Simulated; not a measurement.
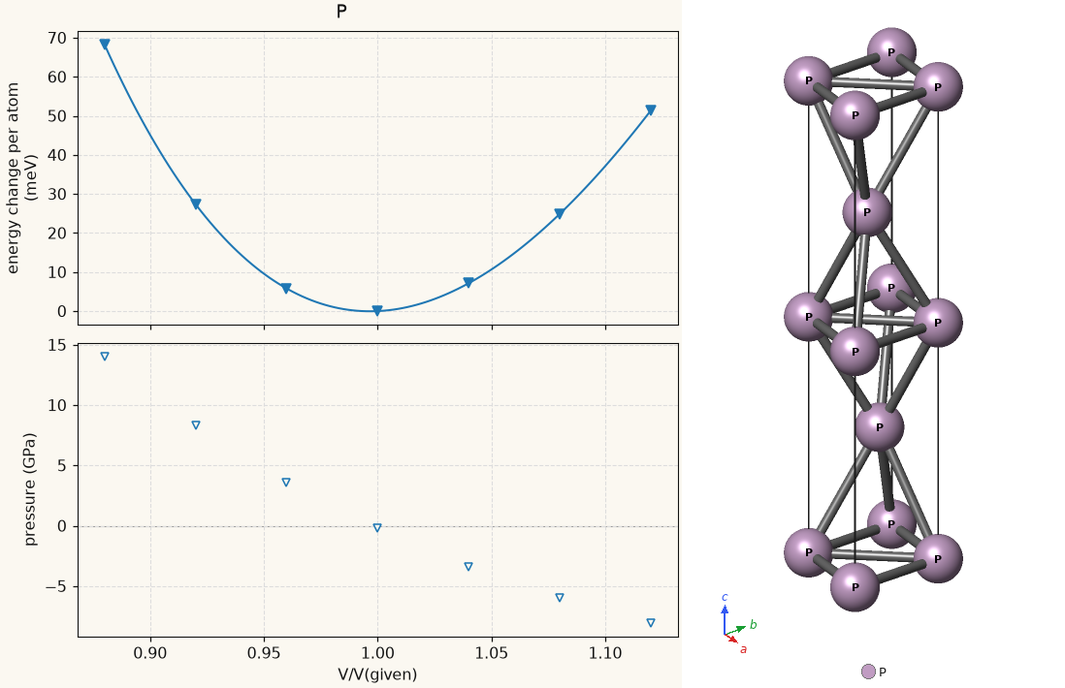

The figure shows the energy change per atom and pressure against V/V(given) for P, space group P6_3/mmc (No. 194). The conventional cell is drawn beside the plot.

The given structure:
```xyz
4
Lattice="2.6375 0.0000 0.0000 -1.3188 2.2842 0.0000 0.0000 0.0000 9.8878" Properties=species:S:1:pos:R:3 pbc="T T T"
P     2.6375    0.0000    0.0000
P     2.6375    0.0000    4.9439
P     0.0000    1.5228    2.4719
P     1.3188    0.7614    7.4158
```

Computed with an electronic-structure code: plane-wave DFT, scalar-relativistic PAW made under PBE with cores redone for the functional, no dispersion; the given relaxed cell is scaled uniformly, energy at zero smearing counts from the unscaled cell, pressure at the given Fermi-Dirac smearing is positive in compression. Level: revPBE, no spin polarisation.

```
       setting    value
   wave cutoff   420 eV
smearing width   0.1 eV
        k mesh  15×15×4
```

V(given) is 14.89 Å³/atom.

> How stiff is the solid, and where is its volume at rest?

A third-order Birch–Murnaghan fit gives V0 = 14.84 Å³/atom, B0 = 87.8 GPa and B′ = 3.9.

> Read off the course of the pressure.

It falls from 14.05 GPa at V/V(given) 0.88 to −8.05 GPa at 1.12, and changes sign near 1.00.

Timing: 7 timed runs behind this (revPBE equation of state; inputs of 4 atoms) took 2.4 to 4.4 s of wall time each (median 2.8 s), on 2 threads of Arm Neoverse V1. Launch command: `dft run input.yaml --threads 2 --pin off --max-ram 5120MiB --backend cpu --events-out ev --progress --plain --runs-dir out`. The hosts were shared, and the program was a development build.
